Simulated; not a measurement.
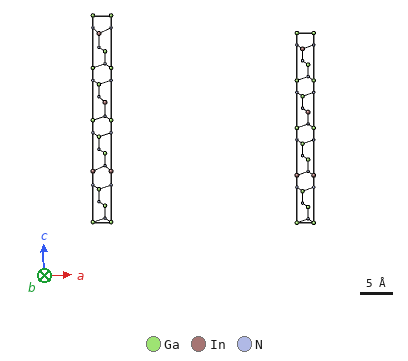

Two geometries of crystalline InGa3N4 (a generated structure, set up in R3m), drawn at one scale. One is the start of a relaxation, the other its converged end. A ball-and-stick model of the conventional cell (3 times the calculation's cell), seen along the b axis. Lengths and directions refer to the drawn axes.

The calculation used DFT, PBE, plane waves, PAW. Set-up: plane-wave cutoff 420 eV; k-point mesh 8 × 8 × 8; occupations fermi dirac; smearing width 0.02 eV; no spin polarisation; cell and atoms relaxed; force threshold 0.005 eV/Å.

> Which geometry has the lower energy?

The left one is the relaxed one. The largest move relative to the cell is that of an N atom, 0.20 Å along +c. Largest moves by element: N 0.20 Å, Ga 0.12 Å, In 0.01 Å. The volume changes by +27.5 %, with a = b 3.051 → 3.301 Å (+8.2 %), c 29.898 → 32.562 Å (+8.9 %). Among the contacts that change: In–N 1.869 → 2.191 Å, In–N 1.869 → 2.104 Å, Ga–N 1.869 → 2.007 Å, Ga–N 1.869 → 1.966 Å. Among the angles between lasting bonds that change: In–N–In 109.5° → 103.3°, N–In–N 109.5° → 103.3°, N–In–N 109.5° → 115.1°. The space group stays R3m (No. 160). Over 8 accepted moves (10 points after the start) the energy falls by 576 meV per atom. Largest force component: 5.3 eV/Å at the start, 0.0036 eV/Å at the end. The pressure goes from 69.80 to −0.03 GPa. The SCF was repeated twice at an unchanged geometry on a basis and grid sized afresh for the cell, which shifted the energy by 22.8 meV per atom at most.

Run time: the PBE relaxation behind this (8 atoms in its input) took 88 s on 4 threads of Arm Neoverse V1, with a peak memory of 0.56 GiB. Launch command: `dft run input.yaml --threads 4 --pin off --max-ram 6451MiB --backend cpu --events-out ev --progress --plain --runs-dir out`. The host was shared, so the time is rough. The program was a development build.
